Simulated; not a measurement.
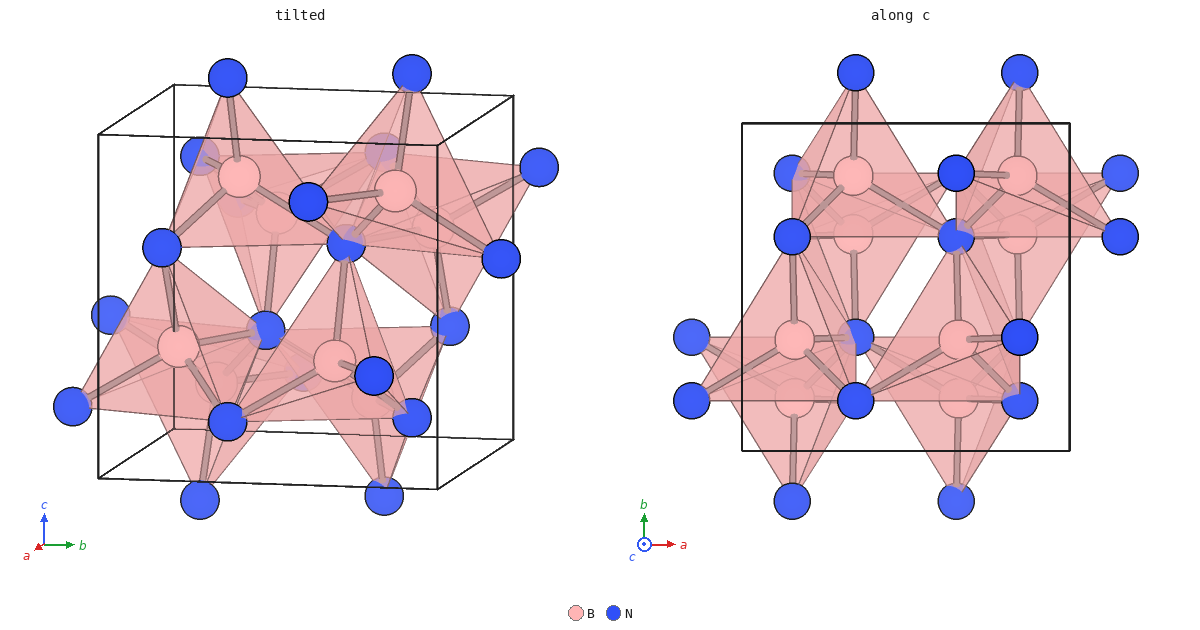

A polyhedral rendering, viewed slightly off an axis and along the c axis. One conventional unit cell is framed, with atoms on its boundary repeated. A few atoms beyond the faces are included.

BN, space group Pa-3 (No. 205), a = 4.55 Å, b = 4.55 Å, c = 4.55 Å, α = 90.00°, β = 90.00°, γ = 90.00°.

Calculation details: unnamed code, DFT PBE, scalar-relativistic, plane waves, PAW; plane waves to 420 eV, a 6×6×6 k-point grid, Gaussian smearing of 0.02 eV, no spin polarisation.

Question: Metal or not?

Answer: An insulator at this level, with a gap of 4.00 eV on the k-mesh (the true edges may lie between mesh points, so the gap can be somewhat smaller).

It goes back to a structure type filled with these elements by a generator (whether the compound takes this form wasn't checked). A relaxation with the program, DFT PBE, scalar-relativistic, plane waves, PAW gave the geometry drawn.

Cost: the PBE cell relaxation behind this (16 atoms in its input) took 6.2 s (wall time) on one thread of Intel Xeon Platinum 8559C (Emerald Rapids), with a peak memory of 0.45 GiB. The host was shared with other jobs. The program was a development build.
